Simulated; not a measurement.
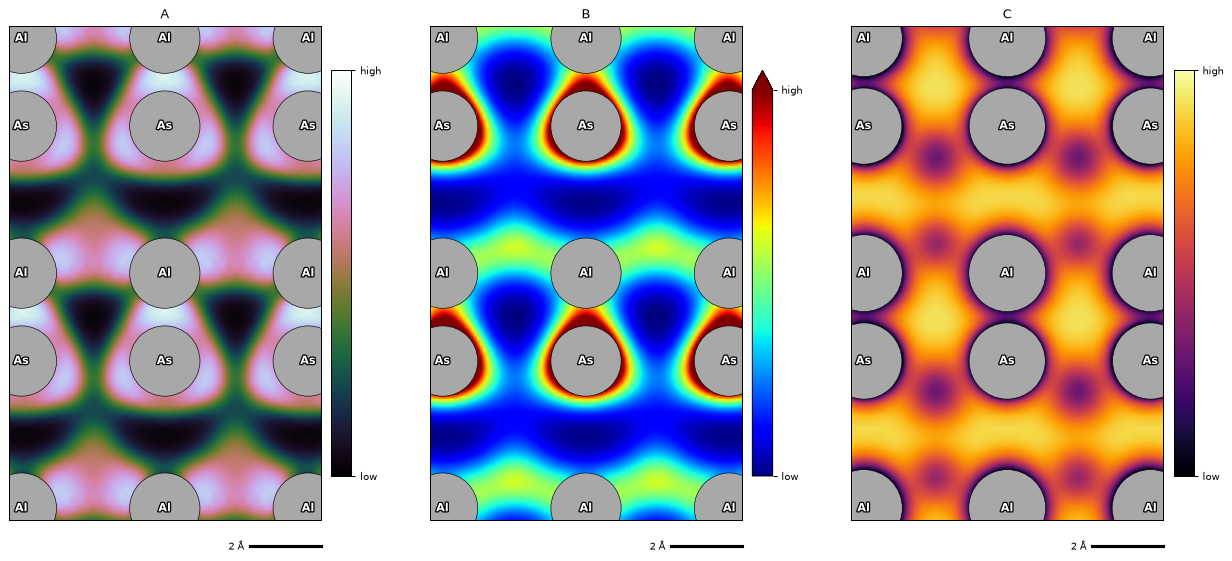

AlAs: 3 fields on the (010) plane of the conventional cell, with unlabelled colour scales. Grey discs cover the atomic cores.

Space group P6₃mc; a structure generated by program, which may or may not match a known phase.

Computed with an electronic-structure code, DFT PBE, scalar-relativistic, plane waves, PAW.

```cif
data_structure
_symmetry_space_group_name_H-M 'P 1'
_symmetry_Int_Tables_number 1
_cell_length_a 4.0457
_cell_length_b 4.0457
_cell_length_c 13.2562
_cell_angle_alpha 90.000
_cell_angle_beta 90.000
_cell_angle_gamma 120.000
_cell_volume 187.90
loop_
_atom_site_label
_atom_site_type_symbol
_atom_site_fract_x
_atom_site_fract_y
_atom_site_fract_z
_atom_site_occupancy
Al1 Al 0.00000 0.00000 0.09365 1
Al2 Al 0.00000 0.00000 0.59365 1
Al3 Al 0.33333 0.66667 0.34373 1
Al4 Al 0.66667 0.33333 0.84373 1
As1 As 0.00000 0.00000 0.40663 1
As2 As 0.00000 0.00000 0.90663 1
As3 As 0.33333 0.66667 0.15599 1
As4 As 0.66667 0.33333 0.65599 1
```

Q: Which field does each panel show? The fields are: electron localisation function, electrostatic potential energy of an electron and valence pseudo-density.

A: Panel A: electron localisation function. Panel B: valence pseudo-density. Panel C: electrostatic potential energy of an electron (low next to the atoms, rising into the space between them). From the grid: Al–As (2.48 Å): ρ at the midpoint is about 0.46 e/Å³; the ELF peaks at about 0.95 between the atoms, as expected for a shared electron pair.

Run time: the PBE single point behind this (8 atoms in its input) needed 65 s of wall time on 4 threads of Arm Neoverse V1, with a peak memory of 1.1 GiB. Command: `dft run input.yaml --threads 4 --pin off --max-ram 8192MiB --backend cpu --events-out ev --progress --plain --runs-dir out`. The host was shared with other jobs. The program was a development build.
